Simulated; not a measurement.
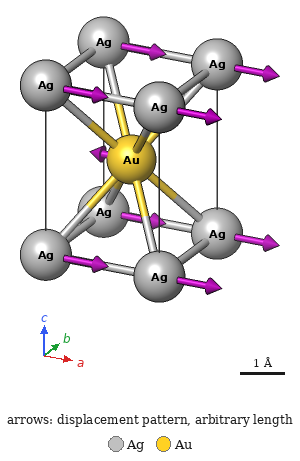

One vibrational mode of solid AgAu (a generated structure) at the zone centre. The purple arrows are the displacements of the atoms (eigenvector over the root of the mass), of arbitrary overall length and sign. Style: ball-and-stick. Shown: the cell of the calculation, from a free direction.

The calculation used DFT PBE, scalar-relativistic, plane waves, PAW. Set-up: plane-wave cutoff 420 eV; k-point mesh 18 × 18 × 14; occupations fermi dirac; smearing width 0.15 eV; no spin polarisation.

The frequencies depend somewhat on the k-mesh and the smearing.

**Describe the mode and give its frequency.**

This is the E_u mode (doubly degenerate; one member of the set is drawn) at 91 cm⁻¹, the lowest optical level, infrared-active by symmetry. The Ag sublattice moves against the Au sublattice, along a; the kinetic energy is shared as Ag 65 %, Au 35 %. In this calculation the crystal has no gap, so free carriers would screen its infrared response.

The PBE phonon run behind this took 3.3 min on one thread of Intel Xeon 6975P-C (Granite Rapids), with a peak memory of 1.4 GiB. Launch command: `dft run input.yaml --threads 1 --pin off --max-ram 2048MiB --backend cpu --events-out ev --progress --plain --runs-dir out`. The host was shared, and the program was a development build.
